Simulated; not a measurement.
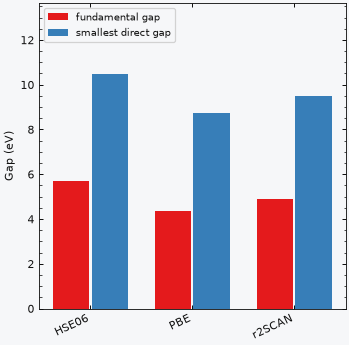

Gaps of BN, space group I-4m2, 2 atoms in the cell, zincblende type, uniaxial (z) strain +1.0%, at several levels of theory on one cell (plane waves and PAW; edges over the mesh and the special points).

How does the gap depend on the level, and does its kind change?

Answer. In rising order: PBE 4.38 eV, r2SCAN 4.90 eV and HSE06 5.69 eV. It is indirect at every level.

Timing: 3 timed runs behind this needed 1.1 to 17 s of wall time each, on 2 threads of AMD EPYC 7R13 (Zen 3), plus one NVIDIA H100 GPU for one of the runs. Shared hosts; development build.
